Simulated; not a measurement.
# Band-structure calculation, with input and output: MgF2

The run: band-structure calculation of MgF2 (I4/mmm, 3 atoms in the cell). Method and program: DFT, r2SCAN, plane waves, PAW, no spin polarisation.

The structure was built on a prototype by a generator. The geometry comes from this level: r2SCAN (a point of a series of strains). It belongs to a series of runs on one base structure; here: uniaxial_x strain -2.1%. Figures and captions count atoms from 1; the log counts them from 0 in places.

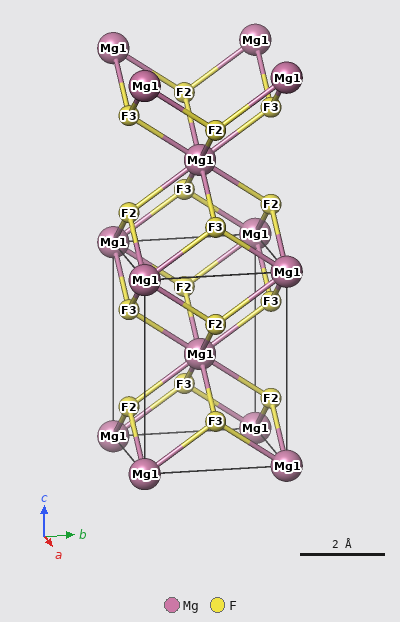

Figure 1. The input geometry (ball-and-stick view of the cell 2 times as large as that of the calculation, set on its symmetry axes, repeated 1 × 1 × 2, seen slightly off an axis; atoms are numbered from 1 in the order of the input). Near neighbours in the crystal (not all of them lie inside the picture): Mg has 8 F at 2.12 Å; F has 4 Mg at 2.12 Å.

### Key numbers

```json
{"quantity": "outcome", "value": "converged"}
{"quantity": "space group (tolerance 0.01 Å)", "value": "I4/mmm (139)"}
{"quantity": "electrons treated", "value": "24"}
{"quantity": "free energy", "value": "−3551.1454 eV"}
{"quantity": "Fermi energy", "value": "3.983 eV"}
{"quantity": "gap on the k-point mesh", "value": "7.36 eV"}
{"quantity": "pressure", "value": "2.69 GPa"}
{"quantity": "largest force (length of the vector)", "value": "under 0.001 eV/Å"}
{"quantity": "hardware", "value": "4 threads of an x86-64 CPU, shared host"}
{"quantity": "wall time", "value": "4.3 s (CPU time 13 s)"}
{"quantity": "peak memory", "value": "0.45 GiB"}
```

### The input
```yaml
crystal:
  lattice:
    - [0.0, 2.4613375095, 2.4613375095]
    - [2.4098955555, 0.0, 2.4613375095]
    - [2.4098955555, 2.4613375095, 0.0]
  atoms:
    - { symbol: Mg, position: [0.0, 0.0, 0.0] }
    - { symbol: F, position: [0.25, 0.25, 0.25] }
    - { symbol: F, position: [0.75, 0.75, 0.75] }
kpoints:
  mp_grid: { grid: [10, 10, 10] }
  band_path:
    path:
      - [0.0, 0.0, 0.0]
      - [0.5, 0.0, 0.5]
      - [0.625, 0.25, 0.625]
      - [0.375, 0.375, 0.75]
      - [0.5, 0.5, 0.5]
      - [0.5, 0.25, 0.75]
      - [0.0, 0.5, 0.5]
    npoints: 1
hamiltonian:
  xc: r2scan
scf:
  occupations: { method: fixed }
  n_extra_bands: 4
output:
  forces: true
  stress: true
  eigenvalues: true
```

Run as:
```bash
dft run input.yaml --threads 4 --pin off --max-ram 3686MiB --backend cpu --events-out ev --progress --plain --runs-dir out
```

### What the program printed
```
scf.n_extra_bands = 4 over 12 filled bands (N_el = 24.0): the run solves 16 bands
Engine: dft, x86_64-unknown-linux-gnu
Pseudopotentials: kind: paw
Pseudopotential: Mg, paw, valence charge 10, recommended cutoff 500 eV (meta_gga), Mg.paw
Pseudopotential: F, paw, valence charge 7, recommended cutoff 500 eV (meta_gga), F.paw
Functional definition: r2SCAN
  parameter k0 = 0.174
  parameter k1 = 0.065
  parameter a1 = 4.9479
  exchange = r2scan_x(k0 = k0, k1 = k1, a1 = a1)
  correlation = r2scan_c
Crystal: 3 atoms, lattice volume = 29.199 Å³
Basis set: ecut = 500 eV, 733 PW (Γ), exchange–correlation on 108×108×108 points (64 copies of the dense FFT grid, shifted against one another)
Bands: 16, of which v1, the nominal top of the filled ones, is band 12 counted from 1 (11 counted from 0)
Symmetry: 16 space group operations
Space group: I4/mmm (ITA 139), of the structure as read, at distance tolerance 3.1e-5 Å
k-points: 102 of 1000
Non-local potential: Mg, projectors of the file, l = 0: 3, l = 1: 2, l = 2: 1
Non-local potential: F, projectors of the file, l = 0: 2, l = 1: 2, l = 2: 1
PAW form: soft (Blöchl's): semilocal exchange-correlation on the pseudo side does not see the compensation charge
PAW frozen core: Mg, regenerated for the run's functional (the file was generated under x = pbe(κ = 0.804, μ = 0.2195149727645171), c = pbe(β = 0.06672455060314922))
PAW frozen core: F, regenerated for the run's functional (the file was generated under x = pbe(κ = 0.804, μ = 0.2195149727645171), c = pbe(β = 0.06672455060314922))
PAW one-centre angular grid: Mg, 302 points (default); XC on 224 Gauss nodes
PAW one-centre angular grid: F, 302 points (default); XC on 160 Gauss nodes
Initial density: superposition of atomic densities (neutral atoms: chi_scale 0, normalization atom), corrected by the library's trained network
Initial wavefunctions: pseudopotential atomic-orbital guess
Functional: x = r2scan, c = r2scan; τ floored in thin density (d = 2e-4 eV/Å³)
SCF iter   1: F=—  HF=-3551.073022 eV  |F-HF|=—  |Δ(HF+E_count)|=         —  Δρ=9.92e-3  dr2=1.94e-2  dr2_τ=7.84e-2  ethr=1.77e-3  ⟨swp⟩=4.5  Hψ=7696  notcnv=0  defer=171
preconditioner: auto → none  [insulator: Δε(μ)=7.518 eV  Ē_g=22.328 eV  n_scr=14 (ndim 8)  ℏωp=27.5 eV  f_vac=0.081  ε∞_Penn≈2.5]
SCF iter   2: F=—  HF=-3551.145353 eV  |F-HF|=—  |Δ(HF+E_count)|=   7.23e-2  Δρ=4.48e-3  dr2=1.58e-3  dr2_τ=5.01e-4  ethr=8.09e-5  ⟨swp⟩=3.0  Hψ=3637  notcnv=0  defer=200
SCF iter   3: F=—  HF=-3551.145418 eV  |F-HF|=—  |Δ(HF+E_count)|=   6.54e-5  Δρ=1.36e-3  dr2=3.22e-4  dr2_τ=4.69e-5  ethr=6.57e-6  ⟨swp⟩=3.0  Hψ=3063  notcnv=0  defer=204
SCF iter   4: F=—  HF=-3551.145378 eV  |F-HF|=—  |Δ(HF+E_count)|=   4.04e-5  Δρ=2.81e-4  dr2=7.42e-6  dr2_τ=1.45e-6  ethr=1.34e-6  ⟨swp⟩=2.3  Hψ=2537  notcnv=0  defer=204
SCF iter   5: F=—  HF=-3551.145376 eV  |F-HF|=—  |Δ(HF+E_count)|=   1.96e-6  Δρ=1.51e-5  dr2=3.22e-8  dr2_τ=6.60e-9  ethr=3.09e-8  ⟨swp⟩=2.0  Hψ=2434  notcnv=0
SCF iter   6: F=-3551.145376 eV  HF=-3551.145376 eV  |F-HF|=5.28e-10  |Δ(HF+E_count)|=   3.81e-8  Δρ=2.58e-6  dr2=1.60e-9  dr2_τ=1.67e-10  ethr=1.34e-10  ⟨swp⟩=4.9  Hψ=7093  notcnv=0
SCF 1 converged in 6 iterations: F = -3551.145376 eV  dr2 = 1.60e-9
  greatest PAW one-centre occupation: 1.000 electrons in one spin orbital (limit 2), on the Mg atom at site 0 (counted from 0), in its partial waves of l = 0
```

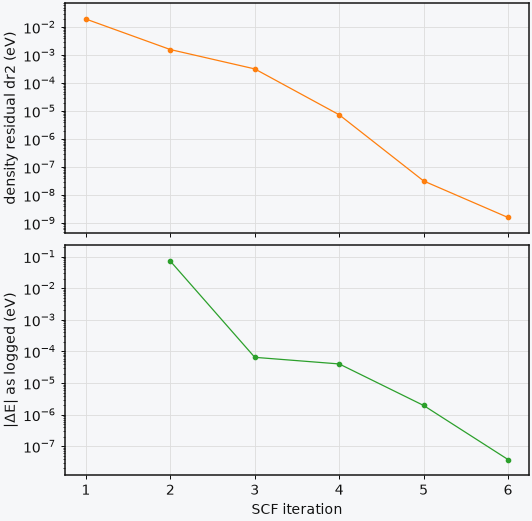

Figure 2. Convergence of the self-consistent field: density residual dr2 and size of the energy change against the SCF iteration. The residual falls at every step.

```
NSCF: frozen V_eff on 7 k-points
SCF converged after 6 iterations
Free energy (F): -3551.145376 eV
Harris-Foulkes:  -3551.145376 eV  (|F-HF|=5.28e-10)
Internal energy: -3551.145376 eV  (E = F + TS)
E sigma→0 (E₀):  -3551.145376 eV
Fermi energy:    3.983043 eV
--- Per-component energies (eV) ---
  E_band       = -403.228774
  E_kinetic    = 498.067546
  E_local      = -2443.845676  (includes V_loc(G=0)·N_el)
  E_nonlocal   = 241.043741
  E_hartree    = 870.513324
  E_xc         = -188.143713
  E_vxc        = -275.271473  (∫ρ·V_xc dr)
  E_paw        = -703.510107  (= ΣΔE_a)
  E_vpaw       = -183.959086  (= ΣTr[D̂ρ^β])
  E_aug_tail   = 0.002122  (compensation charges beyond the density's cutoff)
  E_vtau       = 19.706888  (kinetic-family band-sum trace: ∫τ·v_τ [+ j·A + Jᵃ·Aᵃ] dr)
  E_ewald      = -1825.183622
  E_core_change = -0.088991  (= ΣΔE_core)
  E_smearing   = -0.000000  (= −TS)
  E_closure    = 0.000000  (closes the sum)
  Σ components = -3551.145376   (vs F -3551.145376, Δ=0.00e0)
--- Forces (eV/Å), atoms counted from 1 ---
  atom   1  Mg     0.00000000    -0.00000000    -0.00000000
  atom   2  F     -0.00000000     0.00000000    -0.00000000
  atom   3  F      0.00000000    -0.00000000     0.00000000
  max |Σ_I F_I| component: 8.67e-19 eV/Å
--- Stress (GPa, compression-positive) ---
        6.697286       0.000000      -0.000000
        0.000000       0.679670       0.000000
       -0.000000      -0.000000       0.679670
  P = ⅓ Tr σ = 2.6855 GPa (26.855 kbar)
--- Band table (eV; the first three rows and the last of 102) ---
  k-point 0: bands = ["-70.3091", "-35.4149", "-35.4086", "-35.4086", "-18.8519", "-16.8225", "0.9371", "1.0432", "1.0432", "3.0747", "3.0747", "3.3312", "11.3465", "20.1308", "20.1507", "20.1507"]
  k-point 1: bands = ["-70.3090", "-35.4160", "-35.4100", "-35.4089", "-18.7960", "-16.8701", "0.9654", "1.0582", "1.0744", "2.9141", "3.0004", "3.2193", "11.7045", "19.7834", "20.3170", "20.3291"]
  k-point 2: bands = ["-70.3087", "-35.4203", "-35.4123", "-35.4097", "-18.6364", "-17.0072", "1.0160", "1.1360", "1.1691", "2.4837", "2.7942", "2.9671", "12.6442", "19.0619", "20.8327", "20.8392"]
  k-point 101: bands = ["-70.3077", "-35.4271", "-35.4219", "-35.4212", "-17.8334", "-17.6328", "-0.5329", "-0.1249", "1.3106", "2.3400", "3.5235", "3.6778", "16.8185", "18.4179", "19.2156", "20.6467"]
```

### File bands.tsv
```
# k_distance	band_0	band_1	band_2	band_3	band_4	band_5	band_6	band_7	band_8	band_9	band_10	band_11	band_12	band_13	band_14	band_15
# fermi_ev = 3.983043
# lock_threshold_ev = 1e-6
# [0, 0, 0] at k_distance = 0.000000
# [0.5, 0, 0.5] at k_distance = 1.276376
# [0.625, 0.25, 0.625] at k_distance = 1.732485
# [0.375, 0.375, 0.75] at k_distance = 2.525265
# [0.5, 0.5, 0.5] at k_distance = 3.309688
# [0.5, 0.25, 0.75] at k_distance = 4.212222
# [0, 0.5, 0.5] at k_distance = 5.645398
# levels_relative_to = fermi_ev
# free_energy_ev = -3551.145376
# largest_residual_norms_ev = 3.080e-4 2.603e-4 3.833e-4 3.224e-4 1.480e-3 1.775e-3 1.035e-3 1.131e-3 8.934e-4 9.230e-4 7.938e-4 5.052e-4 1.005e-3 1.384e-3 2.228e-3 1.931e-3
0.000000	-74.292125	-39.397981	-39.391668	-39.391668	-22.834951	-20.805514	-3.045977	-2.939807	-2.939807	-0.908329	-0.908329	-0.651856	7.363474	16.147765	16.167664	16.167664
1.276376	-74.290772	-39.416743	-39.404904	-39.397688	-22.028977	-21.378164	-4.926912	-3.729783	-3.616539	-0.588644	-0.348847	-0.169049	12.217593	13.777794	14.504256	19.201362
1.732485	-74.290783	-39.411549	-39.408478	-39.398628	-21.862808	-21.574396	-4.605168	-3.573257	-3.309023	-1.071060	-0.837768	-0.285404	12.612700	14.404982	14.966747	17.616182
2.525265	-74.290783	-39.411549	-39.408478	-39.398628	-21.862808	-21.574396	-4.605168	-3.573257	-3.309023	-1.071060	-0.837768	-0.285404	12.612700	14.404982	14.966747	17.616182
3.309688	-74.291091	-39.417658	-39.397868	-39.394670	-21.802475	-21.742937	-2.760396	-2.663899	-2.175384	-2.118967	-2.109283	-2.047081	12.034921	13.059365	19.164123	19.215913
4.212222	-74.290765	-39.407188	-39.407188	-39.404963	-21.717447	-21.717447	-4.352505	-4.279772	-2.169676	-2.169676	-0.426729	-0.338790	12.910036	14.421545	15.914466	15.914466
5.645398	-74.290681	-39.422861	-39.398718	-39.398718	-21.935152	-21.466839	-4.914928	-3.717649	-3.717649	-0.535421	-0.535421	0.000000	12.022478	13.701365	14.737406	19.243358
```

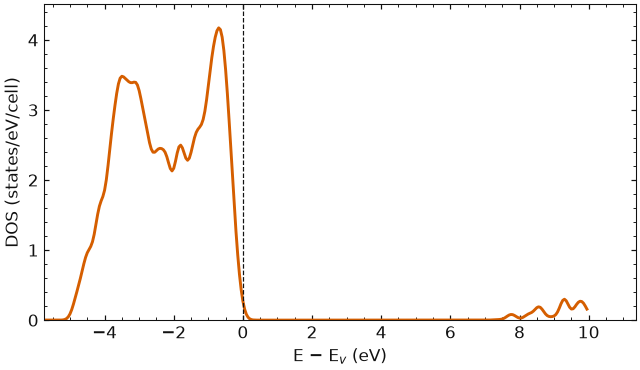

Figure 3. Density of states (the curve is built from the levels of the k mesh with Gaussians 0.3 eV wide, which also blur the band edges), with energies from the valence-band top. There is a gap of 7.36 eV on the k-point mesh. Small ripples come from the finite k-point mesh.
